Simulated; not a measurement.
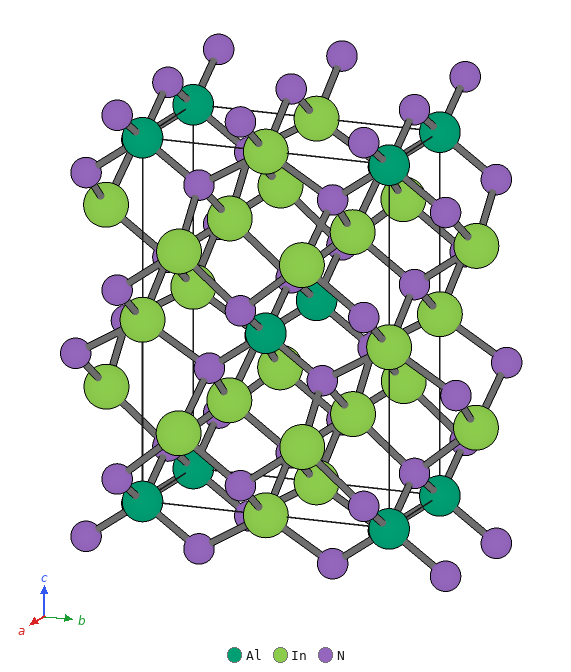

The crystal in a ball-and-stick representation, seen slightly off an axis. Atoms at the boundary of the conventional unit cell (the box) are drawn once for each face, edge or corner they touch. Neighbours across the faces are drawn wherever a bond reaches them.

AlIn$_{3}$N$_{4}$, space group Amm2 (No. 38), a = 3.412 Å, b = 6.858 Å, c = 9.705 Å, α = 90.00°, β = 90.00°, γ = 90.00°. The initial geometry was a structure type filled with these elements by a generator (whether the compound takes this form wasn't checked). Earlier steps of the study, as a rule a relaxation of our own, may have changed the cell and positions, so they can lie some per cent off the listed ones. An electronic-structure calculation with the program was run on it.

This one geometry was computed with an electronic-structure code (DFT, plane waves, PAW) at five levels of theory: PBE0, PBE, HSE06, r2SCAN and PBE with spin-orbit coupling. It was relaxed beforehand with r2SCAN.

**Which level gives the highest pressure at this volume, and what does that say about its equilibrium volume?**

Highest: PBE (4.0 GPa) and PBE with spin-orbit coupling (4.0 GPa), which points to the largest equilibrium volume. Lowest, with the smallest volume: PBE0 (-1.4 GPa) and HSE06 (-1.2 GPa). Levels within 0.5 GPa of each other can't be told apart.

**How does the band gap change with the level of theory?**

PBE: a gap of 0.21 eV, direct; PBE with spin-orbit coupling: a gap of 0.22 eV, direct; r2SCAN: a gap of 0.53 eV, direct; HSE06: a gap of 1.21 eV, direct; PBE0: a gap of 1.86 eV, direct.

**Collect the results in a table.**

| level | cutoff (eV) | k-mesh of the run's cell | gap (eV) | pressure (GPa) |
| --- | --- | --- | --- | --- |
| PBE0 | 420 | 4×4×4 | 1.86 | -1.4 |
| PBE | 420 | 8×6×6 | 0.21 | 4.0 |
| HSE06 | 420 | 4×4×4 | 1.21 | -1.2 |
| r2SCAN | 500 | 8×6×6 | 0.53 | 0.0 |
| PBE with spin-orbit coupling | 420 | 8×6×6 | 0.22 | 4.0 |

Gaps are taken on the k-mesh, the band path or extra points of each run.

Run times: 5 timed runs behind this (inputs of 8 atoms) needed 15 s to 2.1 min of wall time each (median 65 s), on 4 threads of Arm Neoverse V1. Of these: PBE band structure, 15 s; r2SCAN single point, 30 s; PBE0 single point, 2 min; HSE06 single point, 2.1 min. Launch command: `dft run input.yaml --threads 4 --pin off --max-ram 6451MiB --backend cpu --events-out ev --progress --plain --runs-dir out`. Each time covers all that its run computed. The hosts were shared, and the program was a development build.
